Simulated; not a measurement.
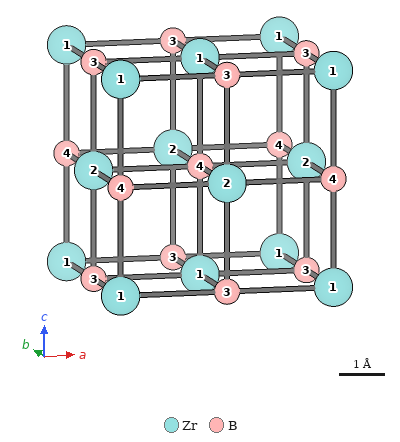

*The structure (ball-and-stick view of the cell 2 times as large as that of the calculation, set on its symmetry axes, seen slightly off an axis; atoms are numbered from 1 in the order of the input).*

## Single-point calculation, with input and output: ZrB

- system: ZrB (Fm-3m, 4 atoms in the cell)
- method: DFT, PBE, PAW with the program's default frozen-core files, scalar-relativistic, no spin polarisation

It belongs to a series of runs on one base structure; here: bulk in the slab's orientation, PAW files. Figures and captions count atoms from 1; the log counts them from 0 in places.

### The input
```yaml
crystal:
  lattice:
    - [2.452140428, 2.452140428, 0.0]
    - [-2.452140428, 2.452140428, 0.0]
    - [0.0, 0.0, 4.9042808559]
  atoms:
    - { symbol: Zr, position: [0.0, 0.0, 0.0] }
    - { symbol: Zr, position: [0.5, 0.5, 0.5] }
    - { symbol: B, position: [0.5, 0.5, 0.0] }
    - { symbol: B, position: [0.0, 0.0, 0.5] }
kpoints:
  mp_grid: { grid: [11, 11, 8] }
scf:
  occupations: { method: fermi_dirac, width: 0.05 }
hamiltonian:
  xc: pbe
  pseudopotentials: { kind: paw }
output:
  forces: true
  stress: true
  eigenvalues: true
```

Machine: 1 thread of Intel Xeon (Sapphire Rapids), 64 GiB of memory available, shared host.

Launch command:
```bash
dft run input.yaml --threads 1 --pin off --max-ram 3584MiB --backend cpu --events-out ev --progress --plain --runs-dir out
```

### Output
```
Engine: dft, x86_64-unknown-linux-gnu
Pseudopotentials: kind: paw
Pseudopotential: Zr, paw, valence charge 12, recommended cutoff 420 eV (normal), Zr.paw
Pseudopotential: B, paw, valence charge 3, recommended cutoff 420 eV (normal), B.paw
Functional definition: PBE
  parameter kappa = 0.804
  parameter beta = 0.06672455060314922
  exchange = pbe_x(kappa = kappa, mu = beta*pi^2/3)
  correlation = pbe_c(beta = beta)
Crystal: 4 atoms, lattice volume = 58.979 Å³
Basis set: ecut = 420 eV, 1149 PW (Γ), exchange–correlation on 48×48×72 points (8 copies of the dense FFT grid, shifted against one another)
Bands: 19, of which v1, the nominal top of the filled ones, is band 15 counted from 1 (14 counted from 0)
Symmetry: 32 space group operations
Space group: Fm-3m (ITA 225), of the structure as read, at distance tolerance 3.9e-5 Å
k-points: 105 of 968
Non-local potential: Zr, projectors of the file, l = 0: 3, l = 1: 2, l = 2: 2, l = 3: 2
Non-local potential: B, projectors of the file, l = 0: 2, l = 1: 2, l = 2: 1
PAW form: soft (Blöchl's): semilocal exchange-correlation on the pseudo side does not see the compensation charge
PAW one-centre angular grid: Zr, 590 points (default); XC on 64 Gauss nodes
PAW one-centre angular grid: B, 110 points (default); XC on 64 Gauss nodes
Initial density: superposition of atomic densities (neutral atoms: chi_scale 0, normalization atom), corrected by the library's trained network
Initial wavefunctions: pseudopotential atomic-orbital guess
Functional: x = pbe(κ = 0.804, μ = 0.2195149727645171), c = pbe(β = 0.06672455060314922)
SCF iter   1: F=—  HF=-8681.077340 eV  |F-HF|=—  |Δ(HF+E_count)|=         —  Δρ=2.75e-3  dr2=6.64e-3  ethr=1.77e-3  ⟨swp⟩=4.6  Hψ=8146  notcnv=0
preconditioner: auto → Kerker (q_TF=auto, 2.438 Å⁻¹)  [metal: Δε(μ)=0.009 eV  Ē_g=5.271 eV  σ=0.050 eV  W_gap=0.05  n_scr=14 (ndim 8)  ℏωp=18.1 eV  f_vac=0.000  D(μ)=2.62/eV (n_scr^D=20)]
SCF iter   2: F=—  HF=-8681.075532 eV  |F-HF|=—  |Δ(HF+E_count)|=   1.81e-3  Δρ=1.46e-3  dr2=1.54e-3  ethr=2.21e-5  ⟨swp⟩=2.4  Hψ=4188  notcnv=0
SCF iter   3: F=—  HF=-8681.075236 eV  |F-HF|=—  |Δ(HF+E_count)|=   2.96e-4  Δρ=4.26e-4  dr2=1.15e-4  ethr=5.15e-6  ⟨swp⟩=2.5  Hψ=2981  notcnv=0
SCF iter   4: F=—  HF=-8681.075227 eV  |F-HF|=—  |Δ(HF+E_count)|=   8.50e-6  Δρ=6.16e-5  dr2=1.85e-6  ethr=3.84e-7  ⟨swp⟩=3.0  Hψ=3359  notcnv=0
SCF iter   5: F=—  HF=-8681.075225 eV  |F-HF|=—  |Δ(HF+E_count)|=   1.89e-6  Δρ=9.63e-6  dr2=3.48e-8  ethr=6.16e-9  ⟨swp⟩=2.4  Hψ=3334  notcnv=0
SCF iter   6: F=-8681.075225 eV  HF=-8681.075225 eV  |F-HF|=1.82e-11  |Δ(HF+E_count)|=   1.26e-8  Δρ=1.82e-6  dr2=9.36e-10  ethr=1.16e-10  ⟨swp⟩=2.1  Hψ=6080  notcnv=0
SCF 1 converged in 6 iterations: F = -8681.075225 eV  dr2 = 9.36e-10
  greatest PAW one-centre occupation: 0.996 electrons in one spin orbital (limit 2), on the Zr atom at site 1 (counted from 0), in its partial waves of l = 0
SCF converged after 6 iterations
Free energy (F): -8681.075225 eV
Harris-Foulkes:  -8681.075225 eV  (|F-HF|=1.82e-11)
Internal energy: -8681.054238 eV  (E = F + TS)
E sigma→0 (E₀):  -8681.064732 eV
Entropy (-TS):   -0.020988 eV (-5.247 meV/atom)
Fermi energy:    12.185138 eV
--- Per-component energies (eV) ---
  E_band       = -165.550221
  E_kinetic    = 757.436760
  E_local      = -1276.610004  (includes V_loc(G=0)·N_el)
  E_nonlocal   = 183.282353
  E_hartree    = 396.661724
  E_xc         = -387.261662
  E_vxc        = -457.730203  (∫ρ·V_xc dr)
  E_paw        = -6064.538272  (= ΣΔE_a)
  E_vpaw       = -165.253041  (= ΣTr[D̂ρ^β])
  E_aug_tail   = 0.000046  (compensation charges beyond the density's cutoff)
  E_ewald      = -2290.025184
  E_smearing   = -0.020988  (= −TS)
  E_closure    = -0.000000  (closes the sum)
  Σ components = -8681.075225   (vs F -8681.075225, Δ=0.00e0)
--- Forces (eV/Å), atoms counted from 1 ---
  atom   1  Zr     0.00000000     0.00000000     0.00000000
  atom   2  Zr    -0.00000000     0.00000000     0.00000000
  atom   3  B      0.00000000     0.00000000     0.00000000
  atom   4  B     -0.00000000     0.00000000     0.00000000
  max |Σ_I F_I| component: 2.81e-30 eV/Å
--- Stress (GPa, compression-positive) ---
        0.033339       0.000000       0.000000
       -0.000000       0.033339       0.000000
        0.000000       0.000000      -0.134924
  P = ⅓ Tr σ = -0.0227 GPa (-0.227 kbar)
--- Band table (eV; the first three rows and the last of 105) ---
  k-point 0: bands = ["-35.3117", "-35.2344", "-13.6295", "-13.3277", "-13.3277", "-13.1444", "-13.1381", "-13.1381", "4.1260", "6.0615", "11.3712", "11.3976", "13.9075", "13.9075", "13.9131", "14.2081", "14.2081", "15.2991", "15.3042"]
  k-point 1: bands = ["-35.3088", "-35.2374", "-13.6125", "-13.3205", "-13.3205", "-13.1644", "-13.1454", "-13.1454", "4.2417", "6.0857", "11.1418", "11.4667", "13.7700", "13.7764", "13.7764", "13.9217", "14.1039", "14.1039", "15.3496"]
  k-point 2: bands = ["-35.3004", "-35.2458", "-13.5633", "-13.3001", "-13.3001", "-13.2207", "-13.1661", "-13.1661", "4.5715", "6.1029", "10.6815", "11.6706", "12.5594", "13.3981", "13.5638", "13.5638", "13.8653", "13.8653", "15.4818"]
  k-point 104: bands = ["-35.2352", "-35.2352", "-13.4867", "-13.4867", "-13.4723", "-13.4723", "-13.3259", "-13.3259", "6.8507", "6.8507", "10.7434", "10.7434", "11.0970", "11.0970", "11.5181", "11.5181", "16.5173", "16.5173", "16.5401"]
```

### Key numbers

| quantity | value |
| --- | --- |
| outcome | converged |
| space group (tolerance 0.01 Å) | Fm-3m (225) |
| electrons treated | 30 |
| free energy | −8681.0752 eV |
| Fermi energy | 12.185 eV |
| pressure | −0.02 GPa |
| largest force (length of the vector) | under 0.001 eV/Å |
| wall time | 3.9 s |
| peak memory | 0.43 GiB |
